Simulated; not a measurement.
System: Rb (space group Pm-3m).

Method: plane-wave DFT, scalar-relativistic PAW made under PBE with cores redone for the functional, no dispersion; the given relaxed cell is scaled uniformly, energy at zero smearing counts from the unscaled cell, pressure at the given Fermi-Dirac smearing is positive in compression. All runs: no spin polarisation.

- wave cutoff: 420 eV
- smearing width: 0.1 eV
- k mesh: 8×8×8

V(given) differs: PBEsol 94.07 Å³/atom, revPBE 107.79 Å³/atom.

What does the calculation give for the energy change per atom against V/V(given), with one curve for each functional? The cases: PBEsol; revPBE.

The fitted equilibrium volumes, smallest first, are PBEsol 93.1, revPBE 107.3 Å³/atom. The fitted bulk moduli, smallest first, are revPBE 1.84, PBEsol 2.34 GPa.

PBEsol:
```csv
V/V(given),energy change per atom (meV)
0.88,9.93
0.92,3.67
0.96,0.55
1.00,0.00
1.04,1.57
1.08,4.89
1.12,9.66
```

revPBE:
```csv
V/V(given),energy change per atom (meV)
0.88,10.14
0.92,4.04
0.96,0.83
1.00,0.00
1.04,1.13
1.08,3.87
1.12,7.95
```

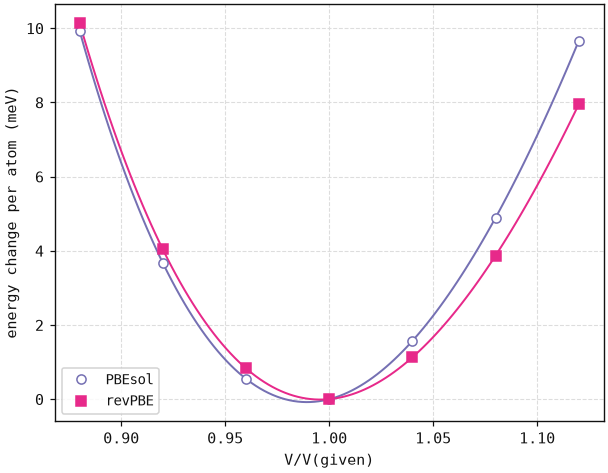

Wall time of the runs: PBEsol equation of state (7 runs), 0.73 to 1.1 s each on 2 threads of Arm Neoverse V2; revPBE equation of state (7 runs), 0.76 to 1.4 s each on 2 threads (processor not recorded). This isn't a like-for-like benchmark. Some hosts were shared with other jobs. The program was a development build.
